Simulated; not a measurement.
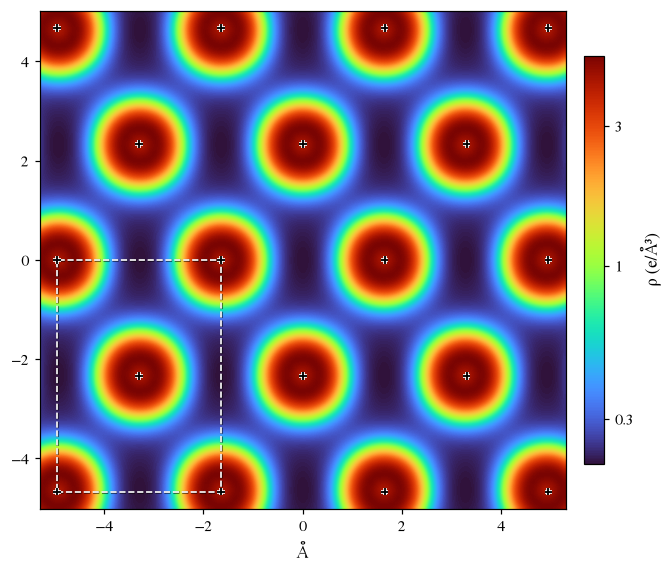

The valence pseudo-density on a plane through atoms (crosses mark nuclei in the plane).

These are results of DFT r2SCAN, scalar-relativistic, plane waves, PAW, not measurements.

Candidates:
A. W, a = 3.16 Å, b = 3.16 Å, c = 3.16 Å, α = 90.00°, β = 90.00°, γ = 90.00°. Space group Im-3m; started from the bcc prototype; computed pressure about 2 GPa in this cell.
B. LaMg, a = 3.96 Å, b = 3.96 Å, c = 3.96 Å, α = 90.00°, β = 90.00°, γ = 90.00°. Space group Pm-3m; started from the CsCl prototype; computed without spin polarisation.
C. Nb, a = 3.30 Å, b = 3.30 Å, c = 3.30 Å, α = 90.00°, β = 90.00°, γ = 90.00°. Space group Im-3m; started from the bcc prototype; computed without spin polarisation.

Q: Which candidate gave the map?

A: Candidate C: Nb on the (011̄) plane of the conventional cell, which holds Nb. Nb–Nb (2.86 Å): ρ at the midpoint is about 0.28 e/Å³.

Run times: 3 timed runs behind this (r2SCAN single point) took 3.3 to 5.4 s of wall time each, on 4 threads of Arm Neoverse V1. The hosts were shared, so the times are rough. The program was a development build.
